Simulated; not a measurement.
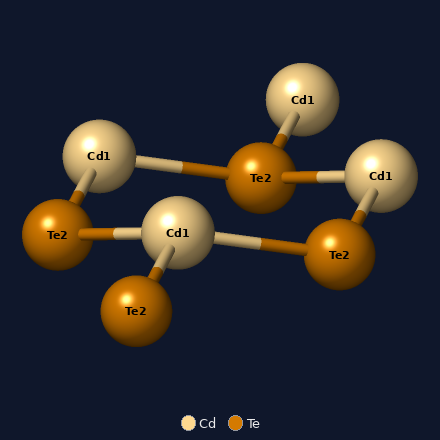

The system is a two-dimensional sheet of CdTe of the honeycomb type (2 atoms in the cell); the picture shows the reference structure. The lattice constant and the buckling of a sheet are varied, nothing relaxed. The first coordinate is: lattice constant a of the sheet (both vectors scaled alike); the second: buckling: height of Cd1 above Te2. The grid has 8 × 8 points. Points are written as (first, second). Energies are in meV/atom, from the lowest grid point. All numbers below come from DFT PBE+D3(BJ), scalar-relativistic, plane waves, PAW. Settings: cutoff 420 eV, k-mesh 9×9×1, gaussian smearing 0.02 eV, no spin polarisation.

Its coordinates:

```xyz
2
Lattice="4.6900 0.0000 0.0000 -2.3450 4.0617 0.0000 0.0000 0.0000 28.0000" Properties=species:S:1:pos:R:3 pbc="T T T"
Cd    0.0000    2.7078   14.2855
Te    2.3450    1.3539   13.7145
```

Range: lattice constant a of the sheet (both vectors scaled alike) from 4.33 to 4.96 Å; buckling: height of Cd1 above Te2 from 0.000 to 1.000 Å.

**What will the energy surface look like?**

The lowest grid point is at (4.69 Å, 0.571 Å). It is the only kind of minimum in the scanned range. The highest grid point, (4.33 Å, 0.000 Å), lies 367 meV/atom above the lowest.

```
second ↓, first →  4.33  4.42  4.51  4.60  4.69  4.78  4.87  4.96
            1.000   124    80    62    65    88   124   172   229
            0.857   133    68    34    26    39    69   112   167
            0.714   166    80    29     8    11    33    72   122
            0.571   215   108    41     7     0    15    48    95
            0.429   270   144    62    17     1     9    37    81
            0.286   320   179    85    31     8    11    35    75
            0.143   355   204   103    42    15    14    36    75
            0.000   367   213   109    47    17    16    37    75
```

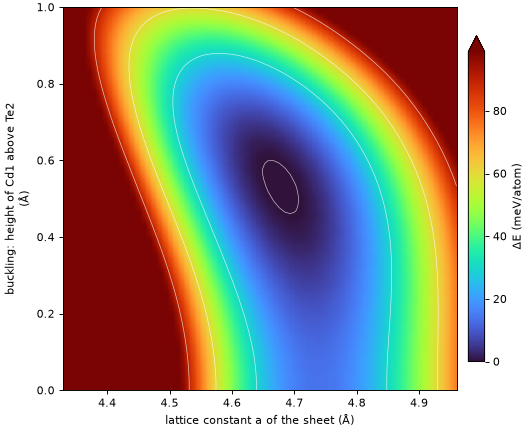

Drawn: a smooth colour map with a few white contour lines, one colour for all values above the top of the scale. Between grid points the surface is interpolated.

Each point was launched as `dft run input.yaml --threads 1 --pin off --max-ram 3072MiB --backend cpu --events-out ev --progress --plain --runs-dir out`. Time for the 64 points that were run: 19 min on 1 thread of Arm Neoverse V1, with other jobs on the host.

PAW datasets: the set soft_1.
